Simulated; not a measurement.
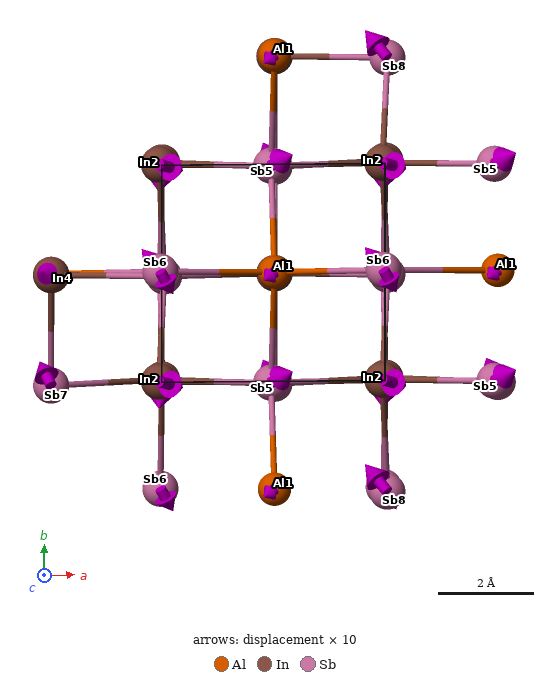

A relaxation of crystalline AlIn3Sb4 (a generated structure, set up in P1) (coarse preliminary run). The starting structure is drawn; purple arrows show the displacements (the part carried along by the change of the cell is left out), magnified 10 times.

Style: ball-and-stick. Shown: the cell of the calculation, along the c axis.

Theory: DFT PBE, scalar-relativistic, plane waves, PAW. (plane-wave cutoff 420 eV; k-point mesh 6 × 6 × 2; occupations gaussian; smearing width 0.2 eV; no spin polarisation; cell and atoms relaxed; force threshold 0.025 eV/Å; at most 60 steps)

**Describe the change and its energy.**

The largest move relative to the cell is that of an In atom, 0.092 Å roughly along [2 −1 −1]. By element the largest moves are In 0.092 Å, Sb 0.082 Å, Al 0.032 Å. The volume changes by −2.8 %, with a 4.731 → 4.621 Å (−2.3 %), b 4.597 → 4.620 Å (+0.5 %), c 13.183 → 13.054 Å (−1.0 %), α 89.4° → 90.0°, β 91.2° → 90.0°, γ 89.6° → 90.0°. Among the contacts that change: Al–Sb 2.880 → 2.736 Å, In–Sb 2.989 → 2.858 Å, In–Sb 2.757 → 2.858 Å, In–Sb 2.959 → 2.858 Å. Among the angles between lasting bonds that change: Sb–In–Sb 112.4° → 107.4°, In–Sb–In 112.4° → 107.4°, In–Sb–In 115.0° → 110.3°. Within 0.06 Å the space group is P1 at the start and P-4m2 at the end; at a tighter tolerance it can be lower. Over 2 accepted moves (4 points after the start) the energy falls by 29.3 meV per atom. Largest force component: 0.82 eV/Å at the start, 0.0096 eV/Å at the end. Pressure: −0.78 GPa at the start and −0.01 GPa at the end. The line search rejected the trial step at point 1 of the run, counted from 0. At 1 point the geometry stayed and the basis and grid were re-selected for the new cell (energy shift of 0.2 meV per atom at most each time). Cost: 110 s on 4 threads of Arm Neoverse V1 (shared host), peak memory 1 GiB.
